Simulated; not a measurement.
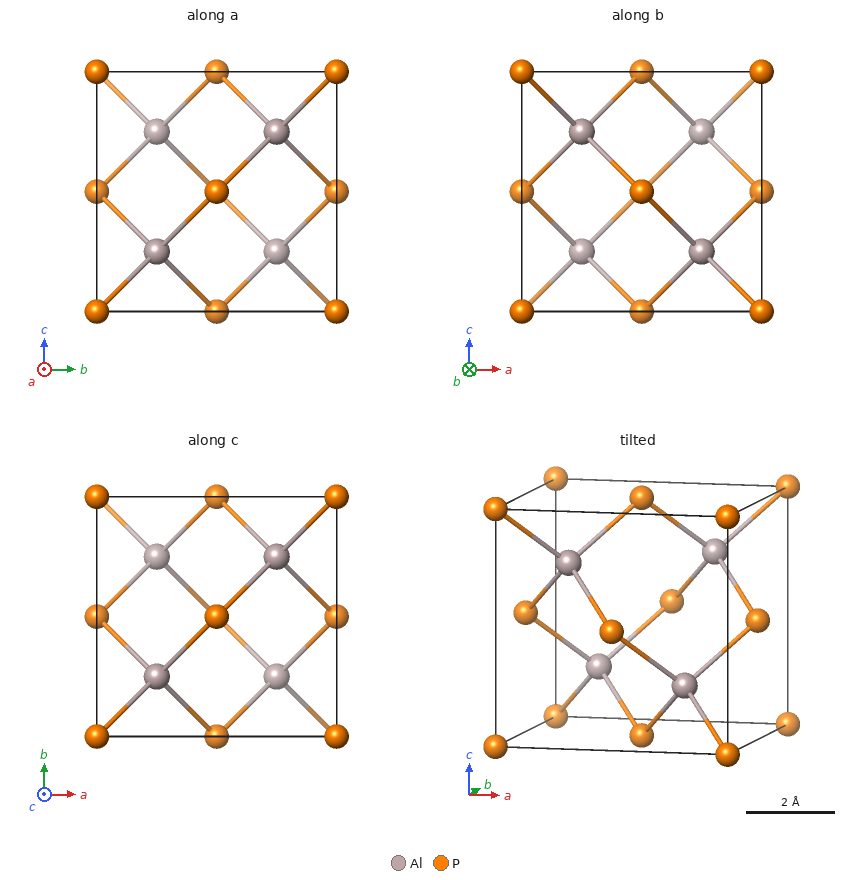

Shown here is a ball-and-stick view of the crystal, taken along the a axis, along the b axis, along the c axis and slightly off an axis. The wireframe shows the conventional unit cell.

Lattice parameters: a = 5.5077 Å, b = 5.5077 Å, c = 5.5077 Å, α = 90.000°, β = 90.000°, γ = 90.000°.

### From the views, write a CIF with its space group and independent sites.

```cif
data_structure
_symmetry_space_group_name_H-M 'F -4 3 m'
_symmetry_Int_Tables_number 216
_cell_length_a 5.5077
_cell_length_b 5.5077
_cell_length_c 5.5077
_cell_angle_alpha 90.000
_cell_angle_beta 90.000
_cell_angle_gamma 90.000
_cell_volume 167.07
loop_
_atom_site_label
_atom_site_type_symbol
_atom_site_symmetry_multiplicity
_atom_site_Wyckoff_symbol
_atom_site_fract_x
_atom_site_fract_y
_atom_site_fract_z
_atom_site_occupancy
Al1 Al 4 d 0.2500 0.2500 0.7500 1
P1 P 4 a 0.0000 0.0000 0.0000 1
```

Its origin is a structure type filled with these elements by a generator (whether the compound takes this form wasn't checked). Earlier steps of the study, as a rule a relaxation of our own, may have changed the cell and positions, so they can lie some per cent off the listed ones. The program was used for an electronic-structure calculation on it.

Cost: the PBE single point behind this (4 atoms in its input) took 3 min of wall time on one thread of Intel Xeon at 2.5 GHz (Skylake/Cascade Lake), with a peak memory of 0.5 GiB. Launch command: `dft run input.yaml --threads 1 --pin off --max-ram 2560MiB --backend cpu --events-out ev --progress --plain --runs-dir out`. The host was shared with other jobs. The program was a development build.
